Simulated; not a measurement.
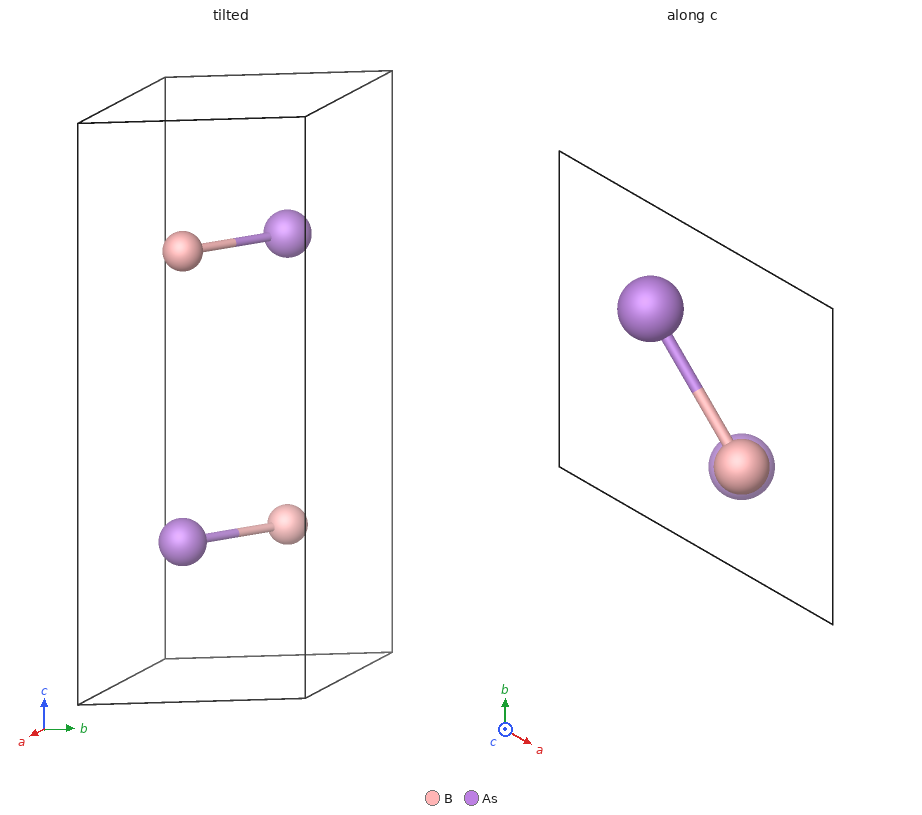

Shown here is a ball-and-stick view of the crystal, taken slightly off an axis and along the c axis. The wireframe shows the conventional unit cell.

BAs, space group P6_3/mmc (No. 194), a = 3.324 Å, b = 3.324 Å, c = 8.637 Å, α = 90.00°, β = 90.00°, γ = 120.00°. Starting structure: a structure type filled with these elements by a generator (whether the compound takes this form wasn't checked). The cell was then strained or its atoms displaced on purpose. A calculation with the program used it as input.

This one geometry was computed with an electronic-structure code (DFT, plane waves, PAW) at three levels of theory: r2SCAN, HSE06 and PBE. It was relaxed with r2SCAN and then strained.

### Which level gives the highest pressure at this volume, and what does that say about its equilibrium volume?

Highest: PBE (5.0 GPa), which points to the largest equilibrium volume. Lowest, with the smallest volume: r2SCAN (3.5 GPa) and HSE06 (3.4 GPa). Levels within 0.5 GPa of each other can't be told apart.

### How does the band gap change with the level of theory?

PBE: a gap of 0.65 eV, indirect; r2SCAN: a gap of 0.87 eV, indirect; HSE06: a gap of 1.03 eV, indirect.

### Collect the results in a table.

| level | cutoff (eV) | k-mesh of the run's cell | gap (eV) | pressure (GPa) |
| --- | --- | --- | --- | --- |
| r2SCAN | 500 | 12×12×4 | 0.87 | 3.5 |
| HSE06 | 420 | 6×6×2 | 1.03 | 3.4 |
| PBE | 420 | 12×12×4 | 0.65 | 5.0 |

Gaps are taken on the k-mesh, the band path or extra points of each run.

Wall times with 4 atoms in the input: PBE single point, 0.89 s; r2SCAN single point, 1.6 s; HSE06 single point, 20 s. They ran on 4 threads of AMD EPYC 9R45 (Zen 5). Launch command: `dft run input.yaml --threads 4 --pin off --max-ram 3686MiB --backend cpu --events-out ev --progress --plain --runs-dir out`. Each time covers all that its run computed. The hosts were shared, and the program was a development build.
